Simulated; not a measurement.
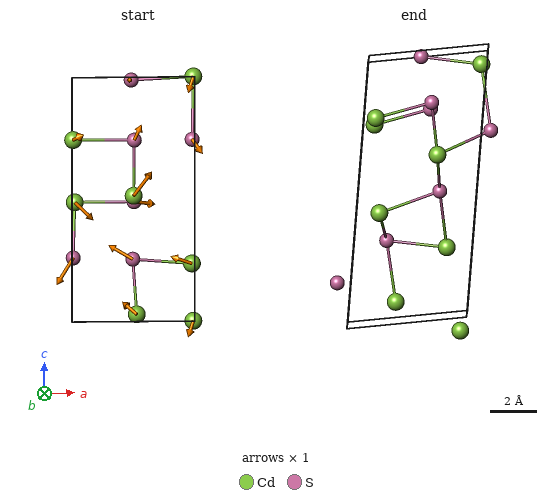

The structure of a crystal of CdS (a generated structure, set up in P1) (coarse preliminary run) before (left) and after (right) a relaxation, at one scale. The orange arrows give the displacements (the part carried along by the change of the cell is left out), at their true length.

A ball-and-stick model of the cell of the calculation, seen along the b axis.

The calculation used DFT PBE, scalar-relativistic, plane waves, PAW. (plane-wave cutoff 420 eV; k-point mesh 4 × 4 × 2; occupations gaussian; smearing width 0.2 eV; no spin polarisation; cell and atoms relaxed; force threshold 0.025 eV/Å; at most 60 steps)

> What changed between the two?

The run was cut off at its time limit before the relaxation converged, so the last structure is only a point on the way. The largest moves relative to the cell, 1.49 Å, are those of Cd and S atoms. Largest moves by element: Cd 1.49 Å, S 1.49 Å. The volume changes by −9.6 %, with a 5.384 → 5.266 Å (−2.2 %), b 5.353 → 4.613 Å (−13.8 %), c 10.708 → 11.729 Å (+9.5 %), α 89.8° → 96.4°, β 89.5° → 79.9°, γ 89.1° → 90.9°. Some distances before and after: Cd–S 4.648 → 2.537 Å, Cd–S 4.608 → 2.912 Å, Cd–S 4.276 → 2.585 Å, Cd–S 4.710 → 3.036 Å. New near contacts form: Cd–S (4.28 → 2.59 Å), Cd–S (4.39 → 2.74 Å), Cd–S (4.61 → 2.91 Å), Cd–S (4.65 → 2.54 Å). Near contacts open: Cd–S (2.44 → 3.61 Å), Cd–S (2.79 → 4.13 Å). Among the angles between lasting bonds that change: S–Cd–S 168.9° → 115.3°, Cd–S–Cd 168.9° → 115.3°, S–Cd–S 98.6° → 149.7°. The space group stays P1 (No. 1). The energy falls by 318 meV per atom in 12 geometry steps. The largest force component goes from 1.1 to 0.45 eV/Å. The pressure goes from −0.25 to 0.06 GPa.

The PBE cell relaxation behind this (12 atoms in its input) was stopped at its time limit after 5.3 min of wall time on one thread of Intel Xeon Gold 6455B (Sapphire Rapids), with a peak memory of 0.75 GiB. Launch command: `dft run input.yaml --threads 1 --pin off --max-ram 2048MiB --backend cpu --events-out ev --progress --plain --runs-dir out`. The host was shared with other jobs. The program was a development build.
